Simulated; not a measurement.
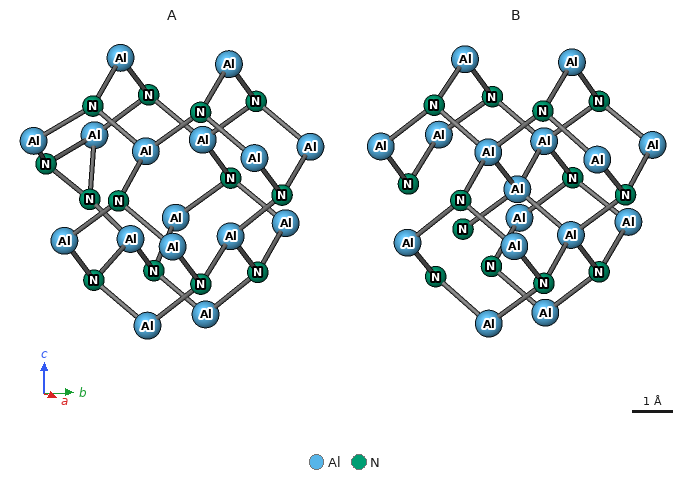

Two geometries of a defect cell of composition Al₃₂N₃₂, drawn at one scale. One is the start of a relaxation, the other its converged end. A ball-and-stick model of the atoms within 4.2 Å of the atom that moves most (axes of the cell of the calculation (origin shifted)), seen slightly off an axis.

Level of theory: DFT, PBEsol, PAW, plane waves. (plane-wave cutoff 420 eV; k-point mesh 1 × 1 × 1; mesh shifted by (0.25, 0.25, 0.25); no spin polarisation; atoms relaxed in a fixed cell; force threshold 0.03 eV/Å; at most 80 steps)

**Which geometry has the lower energy?**

Structure A is the relaxed one. The atom that moves furthest is an Al atom (1.82 Å along [−2 −2 −3]). Largest moves by element: Al 1.82 Å, N 1.34 Å. The cell stays as it was. Near-neighbour distances that change, for instance: Al–Al 1.868 → 3.169 Å, Al–Al 1.916 → 3.203 Å, Al–N 3.126 → 1.883 Å, Al–N 3.068 → 1.858 Å. New near contacts form: Al–N (3.07 → 1.86 Å), Al–N (3.08 → 1.92 Å), Al–N (3.13 → 1.88 Å), N–N (1.88 → 1.45 Å). Near contacts open: Al–Al (1.87 → 3.17 Å), Al–Al (1.89 → 2.88 Å), Al–Al (1.92 → 3.20 Å). Among the angles between lasting bonds that change: N–Al–N 107.6° → 111.9°, N–Al–N 108.8° → 111.5°, N–Al–N 108.0° → 110.5°. Over 18 geometry steps the energy falls by 15.571 eV per cell of the calculation. Largest force component: 7.9 eV/Å at the start, 0.018 eV/Å at the end. Cost: 86 s on 7 threads of Arm Neoverse-V2, peak memory 1.2 GiB.
